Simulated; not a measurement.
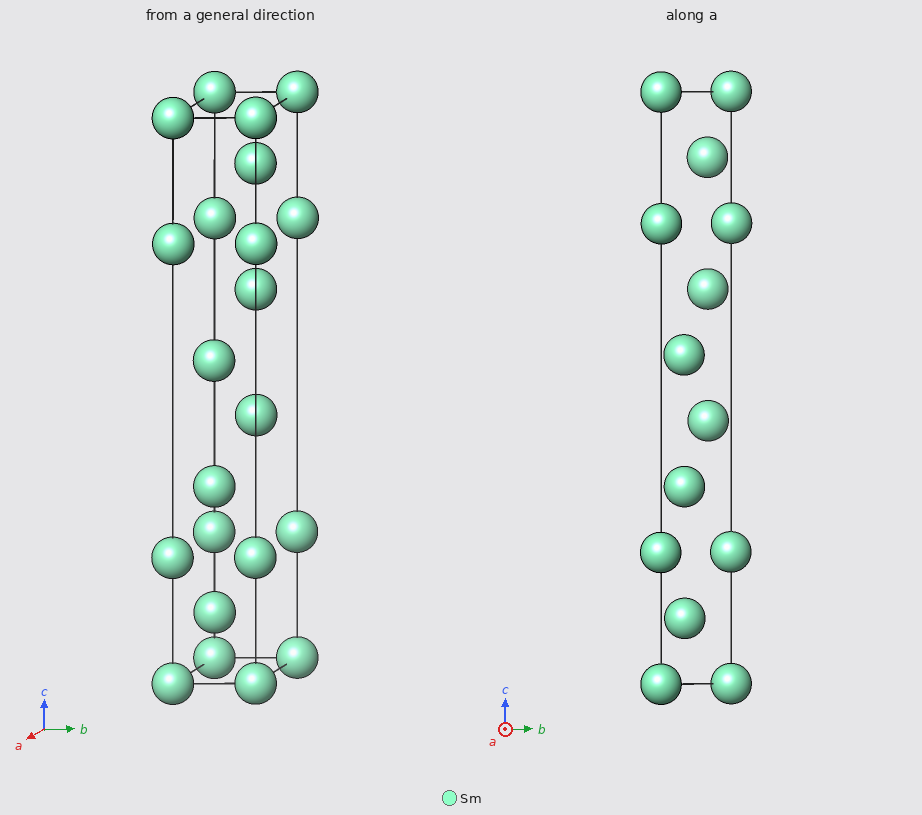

A spheres-only rendering, viewed from a general direction and along the a axis. The box is the drawn cell (a repeat of the simulation cell); atoms on or close to its faces, edges and corners are drawn wherever they repeat.

The box has a = 3.65 Å, b = 3.67 Å, c = 26.94 Å, α = 89.55°, β = 90.02°, γ = 119.72°.

Question: How many atoms are there in one cell?

Answer: 9 (samarium), counting shared atoms by their share.

Question: What is the undistorted parent?

Answer: Strictly the space group is C2/m (No. 12, within 0.01 Å). It is a distorted form of a rhombohedral (trigonal R) structure, space group R-3m (No. 166) within 0.25 Å: α-samarium (9R) type.

The starting point was a structure type known for this element. It was relaxed at fixed volume with the program, DFT PBE+U, scalar-relativistic, plane waves, PAW.

At this level of theory the cell isn't at rest (compressed, at 6 GPa), so its distances can differ from those at equilibrium, the more so the softer the solid.

Run time: the PBE+U fixed-volume relaxation behind this (3 atoms in its input) took 3.8 min of wall time on 4 threads of Intel Xeon 6975P-C (Granite Rapids). The host was shared with other jobs. The program was a development build.
